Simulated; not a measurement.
## ZrRuSi: a failed or faulty run and its cure

System: ZrRuSi (P4/mmm, 3 atoms in the cell).
Method of the first run: DFT, PBE, plane waves, PAW, no spin polarisation.

The structure was made by a generator, so it may or may not be a known phase. Some settings of this run were made unusual or wrong on purpose. Text and figures count atoms from 1; the logs count them from 0 in places.

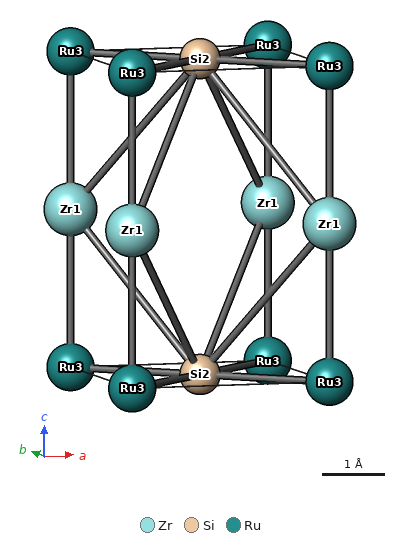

Fig. 1: The structure as given in the input (ball-and-stick view of the cell of the calculation, seen slightly off an axis; atoms are numbered from 1 in the order of the input).

**The input, the first run**
```yaml
crystal:
  lattice:
    - [3.3554289648, 0.0, 0.0]
    - [0.0, 3.3554289648, 0.0]
    - [0.0, 0.0, 5.1565400023]
  atoms:
    - { symbol: Zr, position: [0.0, 0.0, 0.5] }
    - { symbol: Si, position: [0.5, 0.5, 0.0] }
    - { symbol: Ru, position: [0.0, 0.0, 0.0] }
basis:
  ecutwfc: 420
kpoints:
  mp_grid: { grid: [14, 14, 10] }
hamiltonian:
  xc: pbe
scf:
  occupations: { method: gaussian, width: 1.0 }
  max_iter: 80
output:
  forces: true
  eigenvalues: true
  stress: true
relax:
  adjacent_minimum: "off"
  f_tol: 0.01
  max_steps: 80
  cell: { stress_tol: 0.05 }
```

Command:
```bash
dft run input.yaml --threads 1 --pin off --max-ram 2560MiB --backend cpu --events-out ev --progress --plain --runs-dir out
```

Hardware: 1 thread of Arm Neoverse V1, 24 GiB of memory available, shared host.

**Output, shortened to warnings, some set-up lines, iterations and results (the first run)**
```
Basis set: ecut = 420 eV, 1137 PW (Γ), exchange–correlation on 48×48×72 points (8 copies of the dense FFT grid, shifted against one another)
Symmetry: 16 space group operations
k-points: 216 of 1960
Initial density: superposition of atomic densities (neutral atoms: chi_scale 0, normalization atom), corrected by the library's trained network
[...]
SCF iter   1: F=—  HF=-10698.536333 eV  |F-HF|=—  |Δ(HF+E_count)|=         —  Δρ=8.84e-3  dr2=7.72e-2  ethr=1.77e-3  ⟨swp⟩=4.8  Hψ=19375  notcnv=0
SCF iter   2: F=—  HF=-10698.529579 eV  |F-HF|=—  |Δ(HF+E_count)|=   6.75e-3  Δρ=4.12e-3  dr2=1.67e-2  ethr=2.41e-4  ⟨swp⟩=1.0  Hψ=6480  notcnv=0
SCF iter   3: F=—  HF=-10698.527508 eV  |F-HF|=—  |Δ(HF+E_count)|=   2.07e-3  Δρ=8.36e-4  dr2=3.65e-4  ethr=5.22e-5  ⟨swp⟩=1.1  Hψ=4773  notcnv=0
SCF iter   4: F=—  HF=-10698.527465 eV  |F-HF|=—  |Δ(HF+E_count)|=   4.32e-5  Δρ=1.65e-4  dr2=1.49e-5  ethr=1.14e-6  ⟨swp⟩=2.5  Hψ=7520  notcnv=0
SCF iter   5: F=—  HF=-10698.527505 eV  |F-HF|=—  |Δ(HF+E_count)|=   4.00e-5  Δρ=3.44e-5  dr2=1.46e-6  ethr=4.67e-8  ⟨swp⟩=2.2  Hψ=6961  notcnv=0
[... 32 lines ...]
SCF iter   6: F=-10698.533854 eV  HF=-10698.533854 eV  |F-HF|=1.82e-12  |Δ(HF+E_count)|=  5.46e-12  Δρ=6.04e-9  dr2=3.81e-14  ethr=1.00e-12  ⟨swp⟩=1.0  Hψ=4752  notcnv=0
SCF iter   7: F=-10698.533854 eV  HF=-10698.533854 eV  |F-HF|=0.00e0  |Δ(HF+E_count)|=  1.82e-12  Δρ=1.96e-9  dr2=2.51e-15  ethr=1.00e-12  ⟨swp⟩=1.0  Hψ=4752  notcnv=0
SCF iter   8: F=-10698.533854 eV  HF=-10698.533854 eV  |F-HF|=0.00e0  |Δ(HF+E_count)|=    0.00e0  Δρ=5.13e-10  dr2=1.72e-16  ethr=1.00e-12  ⟨swp⟩=2.0  Hψ=13610  notcnv=0
SCF 5 converged in 8 iterations: F = -10698.533854 eV  dr2 = 1.72e-16
relax step   5: F+E_penalty+E_count = -10698.53385416 eV  Δ(F+E_penalty+E_count) = -2.198e-4 eV  max|allowed force component| = 1.052e-29 eV/Å  Δτ_max = 0.0000 Å  P = -0.000 …
basis re-selected at this cell: Δ(F+E_penalty+E_count) = -2.198e-4 eV, ΔP = -0.001 GPa vs the last step (what re-selecting the basis moved, of the pressure what is left beyond the Pulay correction that the steps carried, after the strain that the cell walked since its last selection, with what the …
SCF converged after 8 iterations
Free energy (F): -10698.533854 eV
Harris-Foulkes:  -10698.533854 eV  (|F-HF|=0.00e0)
Internal energy: -10697.169389 eV  (E = F + TS)
E sigma→0 (E₀):  -10697.851622 eV
Entropy (-TS):   -1.364465 eV (-454.822 meV/atom)
Fermi energy:    13.317988 eV
--- Per-component energies (eV) ---
  E_band       = -294.255660
  E_kinetic    = 891.747142
  E_local      = -2927.657418  (includes V_loc(G=0)·N_el)
  E_nonlocal   = 452.482247
  E_hartree    = 1036.369358
  E_xc         = -407.067768
  E_vxc        = -476.449573  (∫ρ·V_xc dr)
  E_paw        = -6929.112602  (= ΣΔE_a)
  E_vpaw       = -307.116645  (= ΣTr[D̂ρ^β])
  E_aug_tail   = -0.000130  (compensation charges beyond the density's cutoff)
  E_ewald      = -2813.930218
  E_smearing   = -1.364465  (= −TS)
  E_closure    = 0.000000  (closes the sum)
  Σ components = -10698.533854   (vs F -10698.533854, Δ=0.00e0)
--- Forces (eV/Å), atoms counted from 1 ---
  atom   1  Zr    -0.00000000     0.00000000     0.00000000
  atom   2  Si    -0.00000000    -0.00000000    -0.00000000
  atom   3  Ru     0.00000000     0.00000000     0.00000000
  max |Σ_I F_I| component: 3.16e-30 eV/Å
--- Stress (GPa, compression-positive) ---
        0.013331       0.000000       0.000000
        0.000000       0.013331       0.000000
        0.000000       0.000000      -0.027436
  P = ⅓ Tr σ = -0.0003 GPa (-0.003 kbar)
--- Relaxed structure (4 steps of the walk, 4 accepted, 1 SCFs on fresh bases) ---
  F+E_penalty+E_count = -10698.53385416 eV   max|allowed force component| = 1.052e-29 eV/Å   (the final SCF, on the basis selected at the relaxed cell)
  cell:  # Å, volume = 59.0255 Å³
    - [3.368423321609444, -3.9115449319888604e-35, 0.0]
    - [-3.9115449319888604e-35, 3.368423321609444, 0.0]
    - [0.0, 0.0, 5.202190874640942]
  atoms:
    - { symbol: Zr, position: [-1.2705159977172295e-36, -1.4947247031967405e-37, 0.5] }
    - { symbol: Si, position: [0.49999999999999994, 0.49999999999999994, 0.0] }
[...]
```

### What should be changed in this input?

The input was spoiled on purpose: a smearing of electronvolts (`scf.occupations`). So wide a smearing fills empty bands and washes out gaps and moments. The program still converged; that alone doesn't make its numbers results for the intended system.

A run of the same system that converges differs from this input as follows (lines with − go, lines with + come):
```diff
-  occupations: { method: gaussian, width: 1.0 }
-  max_iter: 80
+  occupations: { method: gaussian, width: 0.1 }
```

**Output, shortened to warnings, some set-up lines, iterations and results (the second run)**
```
Basis set: ecut = 420 eV, 1137 PW (Γ), exchange–correlation on 48×48×72 points (8 copies of the dense FFT grid, shifted against one another)
Symmetry: 16 space group operations
k-points: 216 of 1960
Initial density: superposition of atomic densities (neutral atoms: chi_scale 0, normalization atom), corrected by the library's trained network
[...]
SCF iter   1: F=—  HF=-10697.892455 eV  |F-HF|=—  |Δ(HF+E_count)|=         —  Δρ=2.22e-2  dr2=4.74e-1  ethr=1.77e-3  ⟨swp⟩=5.0  Hψ=18465  notcnv=0
SCF iter   2: F=—  HF=-10697.845781 eV  |F-HF|=—  |Δ(HF+E_count)|=   4.67e-2  Δρ=7.19e-3  dr2=5.55e-2  ethr=1.48e-3  ⟨swp⟩=1.1  Hψ=6060  notcnv=0  defer=2
SCF iter   3: F=—  HF=-10697.838847 eV  |F-HF|=—  |Δ(HF+E_count)|=   6.93e-3  Δρ=2.07e-3  dr2=2.00e-3  ethr=1.74e-4  ⟨swp⟩=1.2  Hψ=4381  notcnv=0  defer=2
SCF iter   4: F=—  HF=-10697.838594 eV  |F-HF|=—  |Δ(HF+E_count)|=   2.53e-4  Δρ=8.54e-4  dr2=6.27e-4  ethr=6.25e-6  ⟨swp⟩=2.6  Hψ=7200  notcnv=0  defer=2
SCF iter   5: F=—  HF=-10697.838524 eV  |F-HF|=—  |Δ(HF+E_count)|=   7.01e-5  Δρ=1.25e-4  dr2=2.12e-5  ethr=1.96e-6  ⟨swp⟩=1.7  Hψ=4784  notcnv=0  defer=2
[... 25 lines ...]
SCF iter   6: F=-10697.838932 eV  HF=-10697.838932 eV  |F-HF|=5.46e-12  |Δ(HF+E_count)|=  3.64e-12  Δρ=1.32e-8  dr2=9.82e-14  ethr=1.00e-12  ⟨swp⟩=1.0  Hψ=4320  notcnv=0
SCF iter   7: F=-10697.838932 eV  HF=-10697.838932 eV  |F-HF|=1.82e-12  |Δ(HF+E_count)|=  3.64e-12  Δρ=2.17e-9  dr2=4.64e-15  ethr=1.00e-12  ⟨swp⟩=1.0  Hψ=4320  notcnv=0
SCF iter   8: F=-10697.838932 eV  HF=-10697.838932 eV  |F-HF|=1.82e-12  |Δ(HF+E_count)|=  1.82e-12  Δρ=3.99e-10  dr2=9.39e-17  ethr=1.00e-12  ⟨swp⟩=2.0  Hψ=12897  notcnv=0
SCF 4 converged in 8 iterations: F = -10697.838932 eV  dr2 = 9.39e-17
relax step   4: F+E_penalty+E_count = -10697.83893198 eV  Δ(F+E_penalty+E_count) = +1.928e-5 eV  max|allowed force component| = 1.315e-31 eV/Å  Δτ_max = 0.0000 Å  P = +0.035 …
basis re-selected at this cell: Δ(F+E_penalty+E_count) = +1.928e-5 eV, ΔP = +0.000 GPa vs the last step (what re-selecting the basis moved, of the pressure what is left beyond the Pulay correction that the steps carried, after the strain that the cell walked since its last selection, with what the …
SCF converged after 8 iterations
Free energy (F): -10697.838932 eV
Harris-Foulkes:  -10697.838932 eV  (|F-HF|=1.82e-12)
Internal energy: -10697.824050 eV  (E = F + TS)
E sigma→0 (E₀):  -10697.831491 eV
Entropy (-TS):   -0.014882 eV (-4.961 meV/atom)
Fermi energy:    13.592156 eV
--- Per-component energies (eV) ---
  E_band       = -285.309904
  E_kinetic    = 892.780904
  E_local      = -2905.108179  (includes V_loc(G=0)·N_el)
  E_nonlocal   = 452.478537
  E_hartree    = 1029.593961
  E_xc         = -407.681861
  E_vxc        = -477.280669  (∫ρ·V_xc dr)
  E_paw        = -6929.238402  (= ΣΔE_a)
  E_vpaw       = -307.368287  (= ΣTr[D̂ρ^β])
  E_aug_tail   = -0.000132  (compensation charges beyond the density's cutoff)
  E_ewald      = -2830.648877
  E_smearing   = -0.014882  (= −TS)
  E_closure    = -0.000000  (closes the sum)
  Σ components = -10697.838932   (vs F -10697.838932, Δ=0.00e0)
--- Forces (eV/Å), atoms counted from 1 ---
  atom   1  Zr     0.00000000    -0.00000000     0.00000000
  atom   2  Si     0.00000000     0.00000000     0.00000000
  atom   3  Ru     0.00000000    -0.00000000     0.00000000
  max |Σ_I F_I| component: 2.96e-31 eV/Å
--- Stress (GPa, compression-positive) ---
        0.031462       0.000000       0.000000
        0.000000       0.031462       0.000000
        0.000000       0.000000       0.040721
  P = ⅓ Tr σ = 0.0345 GPa (0.345 kbar)
--- Relaxed structure (3 steps of the walk, 3 accepted, 1 SCFs on fresh bases) ---
  F+E_penalty+E_count = -10697.83893198 eV   max|allowed force component| = 1.315e-31 eV/Å   (the final SCF, on the basis selected at the relaxed cell)
  cell:  # Å, volume = 57.9756 Å³
    - [3.3498230259364723, -5.215393242651814e-35, 0.0]
    - [-5.215393242651814e-35, 3.3498230259364723, 0.0]
    - [0.0, 0.0, 5.166559946983708]
  atoms:
    - { symbol: Zr, position: [-6.5394205764857396e-37, -5.605217636987777e-38, 0.49999999999999994] }
    - { symbol: Si, position: [0.5, 0.5, 0.0] }
    - { symbol: Ru, position: [-1.032294248145249e-36, 1.4013044092469443e-38, 0.0] }
```

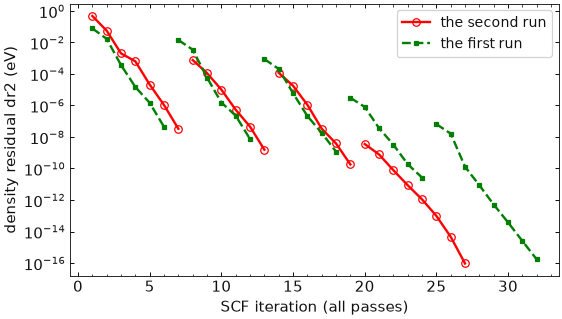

Fig. 2: Convergence of the two runs: density residual dr2 against the SCF iteration. A break in a curve parts two SCF passes. The second run takes 27 iterations in all, and the first run takes 32.

**The two runs side by side**

```tsv
quantity	the first run	the second run
outcome	converged	converged
free energy per atom (eV)	−3566.1780	−3565.9463
energy per atom, smearing taken to zero (eV)	−3565.9505	−3565.9438
gap on the mesh (eV)	0.00	0.00
pressure (GPa)	0.00	0.03
volume per atom (Å³)	19.68	19.33
largest force (eV/Å)	0.000	0.000
SCF iterations	32	27
irreducible k-points	216	216
wall time (shared host)	72 s	55 s
```

The total energy of the second run is 6.7 meV per atom higher, which measures the change of settings and not a stability. The volume per atom goes from 19.68 to 19.33 Å³. The SCF takes 27 iterations over all geometry steps against 32.
